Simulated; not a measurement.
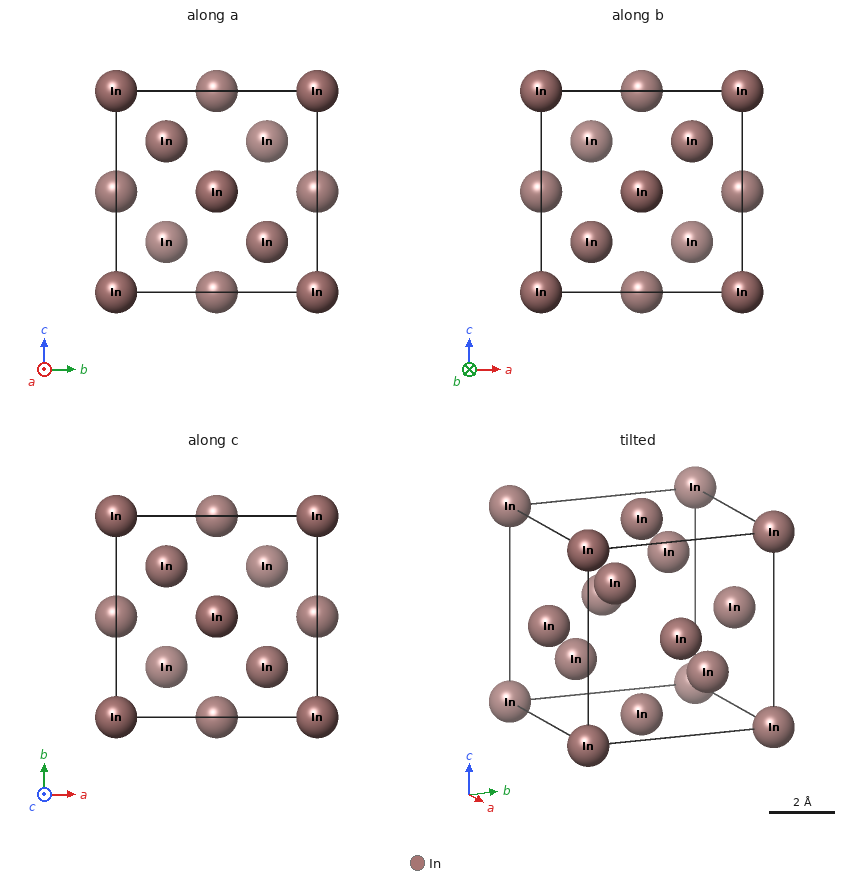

We look at a spheres-only model of the crystal along the a axis, along the b axis, along the c axis and slightly off an axis. The outline marks the conventional unit cell.

Lattice parameters: a = 6.286 Å, b = 6.286 Å, c = 6.286 Å, α = 90.00°, β = 90.00°, γ = 90.00°.

Express the structure as a table of Wyckoff sites.

Space group Fd-3m:1 (No. 227).
```tsv
atom	site	x	y	z
In	8a	0.2500	0.7500	0.7500
```

The structure comes from a structure type filled with this element by a generator (whether the element takes this form wasn't checked). Earlier steps of the study may have refined or changed the cell and positions. It went into a calculation with the program.

Time and hardware: the run behind this (2 atoms in its input) needed 1.1 s of wall time on 2 threads (processor not recorded). The program was a development build.
